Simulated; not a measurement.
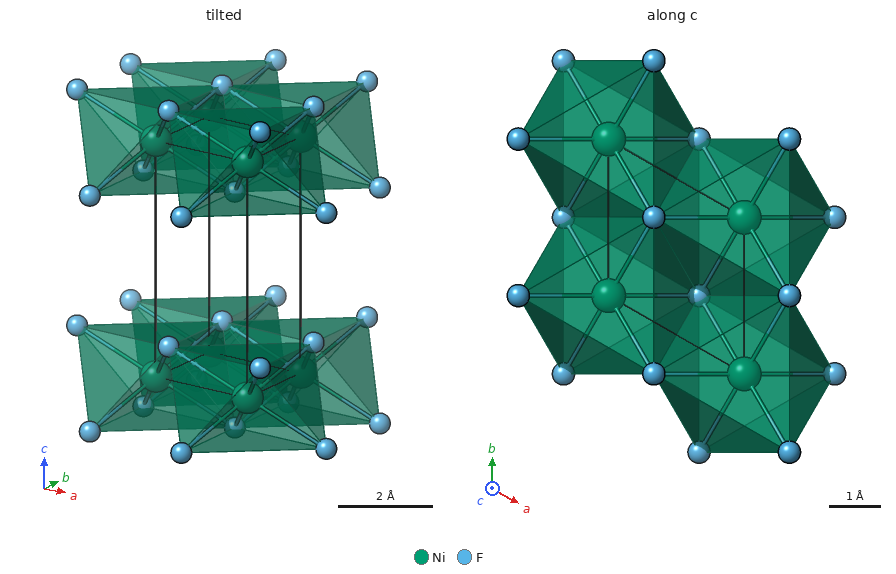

Structure drawing (polyhedral), viewed slightly off an axis and along the c axis. The conventional unit cell is drawn as a box. Some neighbours outside the box are added.

NiF$_{2}$, cadmium iodide (CdI₂, 1T) type, space group P-3m1 (No. 164), a = 3.127 Å, b = 3.127 Å, c = 5.120 Å, α = 90.00°, β = 90.00°, γ = 120.00°. Starting structure: a structure type filled with these elements by a generator (whether the compound takes this form wasn't checked). Earlier steps of the study, as a rule a relaxation of our own, may have changed the cell and positions, so they can lie some per cent off the listed ones. It was run through an electronic-structure code as a DFT input.

This one geometry was computed with an electronic-structure code (DFT, plane waves, PAW) at six levels of theory: PBE+U with spin-orbit coupling (U_eff = 6.20 eV on Ni d), PBE+U (U_eff = 6.20 eV on Ni d), PBE+U (U_eff = 2.00 eV on Ni d), HSE06, PBE+U (U_eff = 5.00 eV on Ni d) and PBE+U (U_eff = 1.00 eV on Ni d).

> Which level gives the highest pressure at this volume, and what does that say about its equilibrium volume?

Highest: PBE+U with spin-orbit coupling (U_eff = 6.20 eV on Ni d) (0.0 GPa), PBE+U (U_eff = 6.20 eV on Ni d) (-0.1 GPa) and PBE+U (U_eff = 5.00 eV on Ni d) (-0.5 GPa), which points to the largest equilibrium volume. Lowest, with the smallest volume: HSE06 (-4.4 GPa). Levels within 0.5 GPa of each other can't be told apart.

> How does the band gap change with the level of theory?

PBE+U (U_eff = 1.00 eV on Ni d): a gap of 2.21 eV on the k-mesh; PBE+U (U_eff = 2.00 eV on Ni d): a gap of 2.96 eV on the k-mesh; PBE+U (U_eff = 5.00 eV on Ni d): a gap of 4.66 eV on the k-mesh; PBE+U with spin-orbit coupling (U_eff = 6.20 eV on Ni d): a gap of 5.22 eV on the k-mesh; PBE+U (U_eff = 6.20 eV on Ni d): a gap of 5.23 eV on the k-mesh; HSE06: a gap of 6.04 eV on the k-mesh.

> Collect the results in a table.

| level | cutoff (eV) | k-mesh of the run's cell | gap (eV) | pressure (GPa) | absolute moment (μB/atom) |
| --- | --- | --- | --- | --- | --- |
| PBE+U with spin-orbit coupling (U_eff = 6.20 eV on Ni d) | 420 | 10×10×6 | 5.22 | 0.0 | 0.67 |
| PBE+U (U_eff = 6.20 eV on Ni d) | 420 | 10×10×6 | 5.23 | -0.1 | 0.67 |
| PBE+U (U_eff = 2.00 eV on Ni d) | 420 | 10×10×6 | 2.96 | -1.4 | 0.68 |
| HSE06 | 420 | 6×6×4 | 6.04 | -4.4 | 0.68 |
| PBE+U (U_eff = 5.00 eV on Ni d) | 420 | 10×10×6 | 4.66 | -0.5 | 0.67 |
| PBE+U (U_eff = 1.00 eV on Ni d) | 420 | 10×10×6 | 2.21 | -1.7 | 0.68 |

Gaps are taken on the k-mesh, the band path or extra points of each run.

Time and hardware: 6 timed runs behind this (inputs of 3 atoms) needed 3.2 to 41 s of wall time each (median 5.2 s), on 2 threads of Arm Neoverse V2. Among them: PBE+U single point (3 runs), 4.7 to 5.3 s each; HSE06 single point, 41 s. Launch command: `dft run input.yaml --threads 2 --pin off --max-ram 2662MiB --backend cpu --events-out ev --progress --plain --runs-dir out`. The times give a sense of scale, and aren't a controlled comparison. The hosts were shared with other jobs. The program was a development build.
